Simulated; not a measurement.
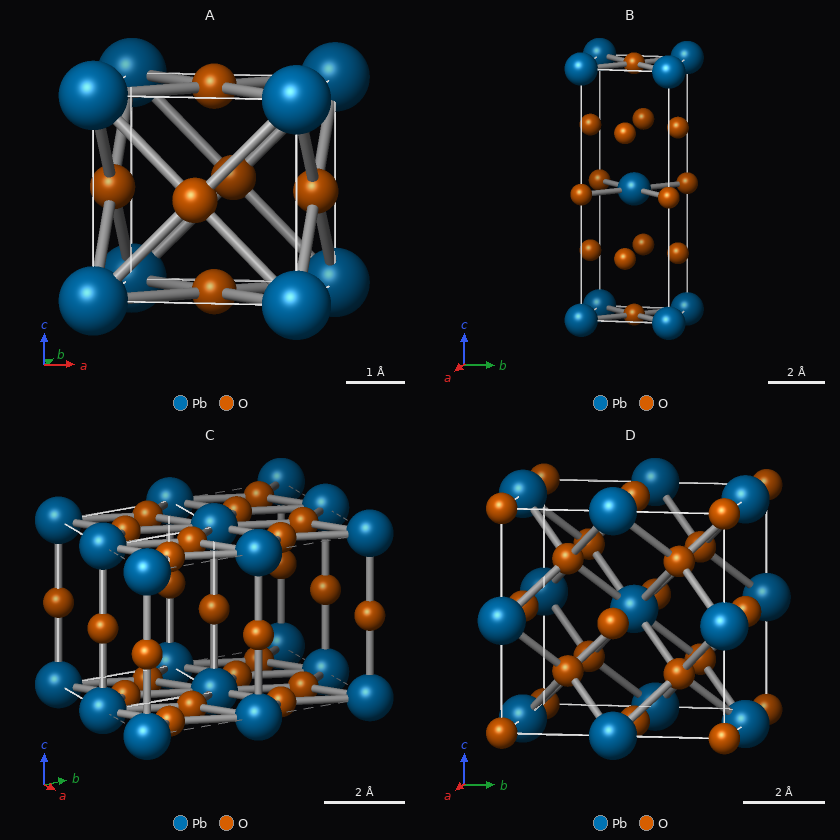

Four structures of PbO₃, each relaxed to rest (conventional cells in solid outline, small ones repeated, each panel with its own scale). Method: DFT PBE, scalar-relativistic, plane waves, PAW, without spin polarisation.

Name the structure in each panel.

Answer. A: Cu₃Au (L1₂) type, Pm-3m; B: 8 atoms a cell on a body-centred tetragonal lattice, I4/mmm; C: 4 atoms a cell on a primitive hexagonal lattice, P6/mmm; D: D0₃ (BiF₃ or Fe₃Al type), Fm-3m.

Which of these is lowest in energy, and how far above it do the others lie?

Answer. C, then D (+125 meV/atom), B (+167 meV/atom) and A (+307 meV/atom), energies at zero smearing.

Collect the results in a table.

Answer.
| panel | structure | E − E(lowest) (meV/atom) | volume (Å³/atom) | gap (eV) |
| --- | --- | --- | --- | --- |
| C | P6/mmm | 0 | 14.9 | metal |
| D | Fm-3m | 125 | 11.1 | metal |
| B | I4/mmm | 167 | 11.8 | metal |
| A | Pm-3m | 307 | 11.4 | metal |

Some of these may be structure types tried for this composition rather than known phases, and the most stable form need not be among them. Gaps are taken on the k-mesh, the band path or extra points of each run.

Timing: 4 timed runs behind this (PBE cell relaxation; inputs of 4 atoms) needed 8.2 to 66 s of wall time each, on one thread of AMD EPYC 9B45 (Zen 5) or Arm Neoverse N1. Launch command of the longest: `dft run input.yaml --threads 1 --pin off --max-ram 2560MiB --backend cpu --events-out ev --progress --plain --runs-dir out`. The hosts were shared with other jobs. The program was a development build.
